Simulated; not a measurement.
System: AsO₂, space group Fm-3m (No. 225) (one of a set of cubic test structures, which need not be the stable phase).

One of the inputs:
```
crystal:
  lattice:
    - [0.0, 2.506805261217, 2.506805261217]
    - [2.506805261217, 0.0, 2.506805261217]
    - [2.506805261217, 2.506805261217, 0.0]
  atoms:
    - { symbol: As, position: [0, 0, 0] }
    - { symbol: O, position: [0.25, 0.25, 0.25] }
    - { symbol: O, position: [0.75, 0.75, 0.75] }
kpoints:
  mp_grid: { grid: [37, 37, 37] }
hamiltonian:
  xc: pbe
  pseudopotentials: { kind: paw }
scf:
  occupations: { method: fermi_dirac, width: 0.061225619053 }
output:
  forces: true
  stress: true
```

Command:
```bash
dft run input.yaml --threads 2
```

Method: equation of state of a cubic crystal from periodic Kohn-Sham density functional theory without spin, third-order Birch-Murnaghan fit to the free energies; pressure corrected for the finite basis (development build). Level: PBE.

```json
{"setting": "structure type", "value": "fluorite"}
{"setting": "atoms in cell", "value": "3"}
{"setting": "space group number", "value": "225"}
{"setting": "lattice centring", "value": "face-centred primitive"}
{"setting": "k mesh", "value": "37×37×37"}
{"setting": "occupation method", "value": "Fermi–Dirac"}
{"setting": "occupation width", "value": "0.06123 eV"}
{"setting": "wave cutoff", "value": "420 eV"}
{"setting": "datasets", "value": "soft-1 PAW"}
{"setting": "density tolerance", "value": "1e-07 eV"}
{"setting": "bands", "value": "18"}
{"setting": "density cutoff ratio", "value": "4"}
{"setting": "search for lower states", "value": "default"}
```

What does the calculation give for the energy above the lowest point and pressure against volume? The volume takes the values 9.87, 10.08, 10.29, 10.50, 10.71, 10.92, 11.13 Å³/atom.

A third-order Birch–Murnaghan fit gives V0 = 10.50 Å³/atom, B0 = 166 GPa and B′ = 4.4. The energy above the lowest point is 21.4 meV/atom at volume 9.87 Å³/atom and 18.0 meV/atom at 11.13 Å³/atom; the lowest computed point is at volume 10.50 Å³/atom (0.0 meV/atom), and no other minimum shows. The pressure falls from 11.6 GPa at volume 9.87 Å³/atom to −8.6 GPa at 11.13 Å³/atom, and changes sign near 10.50 Å³/atom.

```csv
volume (Å³/atom),energy above the lowest point (meV/atom),pressure (GPa)
9.87,21.4,11.6
10.08,9.1,7.3
10.29,2.1,3.4
10.50,0.0,-0.1
10.71,2.2,-3.2
10.92,8.4,-6.1
11.13,18.0,-8.6
```

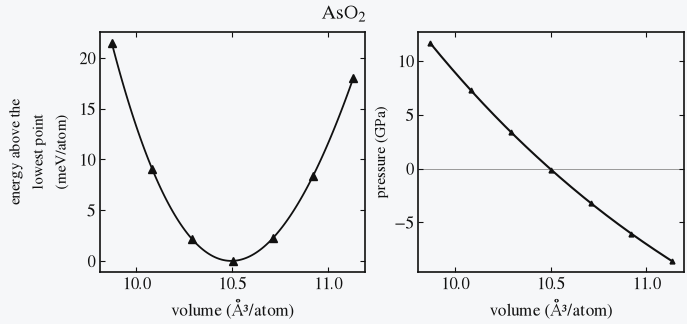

Note: cubic model structure, not the ambient form.
